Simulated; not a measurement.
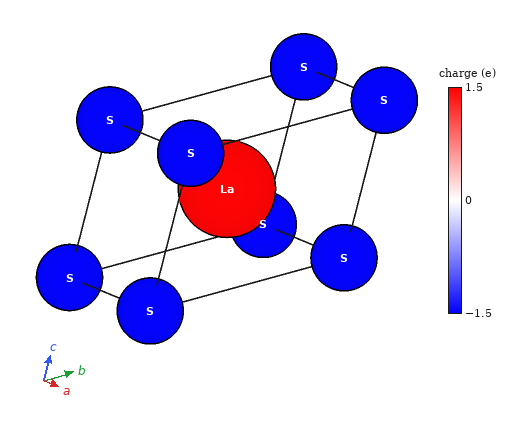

View slightly off an axis, drawn as a spheres-only model. The simulation cell is outlined; an atom on or near a face, edge or corner is repeated at each equivalent position. The atoms of this LaS cell are coloured by their Bader charge.

Results below were computed with DFT, PAW plane waves, PBE; the settings were a cutoff energy of 420 eV, 10×10×10 k-mesh, Fermi-Dirac smearing of 0.1 eV, no spin polarisation. The pressure of the cell is 10 GPa.

**Give the charges by element.**

Most positive: La; most negative: S. Charges: about La +1.5 e; S -1.5 e.

The model is a generated cell, made by putting these elements into a known structure type (the compound may or may not exist in this form); its atoms and cell weren't optimised. The program was used for an electronic-structure calculation on it.

At this level of theory the cell isn't at rest (compressed, at 10 GPa), so its distances can differ from those at equilibrium, the more so the softer the solid.

Run time: the run behind this (2 atoms in its input) took 12 s on one thread (processor not recorded). The program was a development build.
